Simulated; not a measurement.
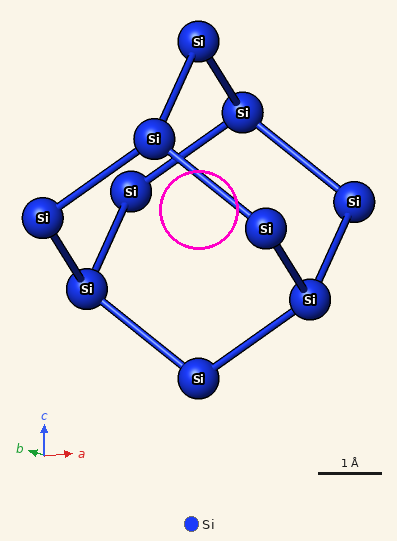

Perfect Si. A ball-and-stick model of the atoms within 3.8 Å of one point, seen slightly off an axis.

Theory: DFT, PBEsol, PAW, plane waves. Settings: plane-wave cutoff 420 eV; k-point mesh 1 × 1 × 1; mesh shifted by (0.25, 0.25, 0.25); collinear spin. Fermi-Dirac smearing of 0.01 eV. A uniform background neutralises the charged cell. The axes drawn are those of the host's conventional cell.

An extra nickel atom is put between the host's atoms (an interstitial) at the ringed place, in charge state +1. The supercell has 64 sites, and the atoms are relaxed at the host's cell.

How do the neighbours respond?

Answer. The Ni atom starts at a place that has, in the undisturbed host, about 10 Si at 2.35 to 2.72 Å around it and ends with 6 Si at 2.29 to 2.35 Å. Of the host's atoms, a silicon atom moves furthest from its site, by 0.09 Å. The Ni atom itself moves about 0.88 Å from where it was put, the exact value depending on how a shift of the host is counted. The cell's net moment is 0.98 μB.

The relaxed defect, seen from the same direction:

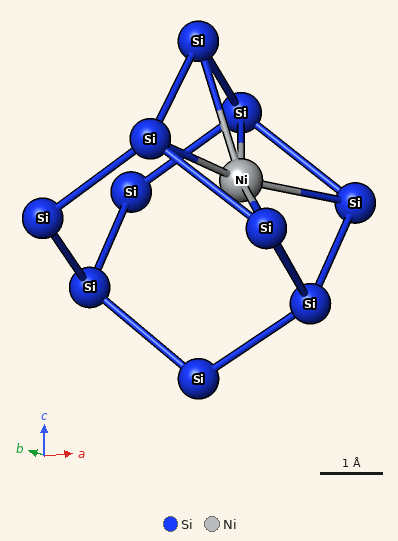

Limits of the set-up: the cell is charged, on a uniform background, and energies carry no finite-size correction.

Run time: the run behind this (65 atoms in its input, 3 SCF iterations) needed 14 s (wall time) on one NVIDIA GB200 GPU, with 8 threads of Arm Neoverse V2. Launch command: `dft run in.yaml --threads 8 --pin off --max-ram 118750MiB --runs-dir r --events-out ev --progress --plain --backend cuda --devices 0, --max-vram 170GiB`. The machine was shared with other jobs. The program was a development build.
